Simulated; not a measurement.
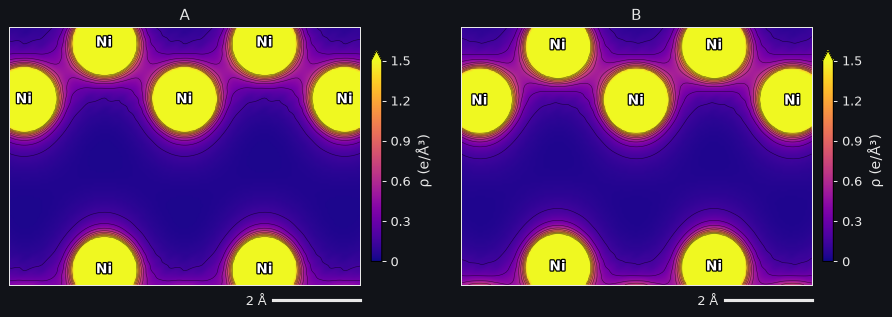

Ni. The valence electron density of two cells that differ in size, on the (11̄0) plane of each (indices in the axes of the calculation cell), at one length scale and on one colour scale: A has 17.8 Å³ an atom and B 16.5.

Computed with DFT, r2SCAN, plane waves (500 eV) with PAW, scalar-relativistic.

In a PAW calculation such maps are meaningful between the atoms, not at the nuclei.

The larger cell:

```
CELL_PARAMETERS angstrom
0.00000 2.60985 2.60985
2.60985 0.00000 2.60985
2.60985 2.60985 0.00000
ATOMIC_POSITIONS crystal
Ni 0.12500 0.12500 0.12500
Ni 0.87500 0.87500 0.87500
```

The smaller cell: a = 3.601 Å, b = 3.601 Å, c = 3.601 Å, α = 60.00°, β = 60.00°, γ = 60.00°.

Question: What does the compression do to the bonding and the properties?

Answer: From the larger cell to the smaller, the shortest Ni–Ni contact goes from 2.26 to 2.21 Å, and the density at its midpoint from 0.49 to 0.54 e/Å³; the pressure goes from −8 to −3.5 GPa.

Of two timed runs behind this (r2SCAN equation of state; inputs of 2 atoms), the shorter took 51 s of wall time and the longer 65 s, on one thread of Intel Xeon Platinum 8259CL (Skylake/Cascade Lake). The hosts were shared with other jobs. The program was a development build.
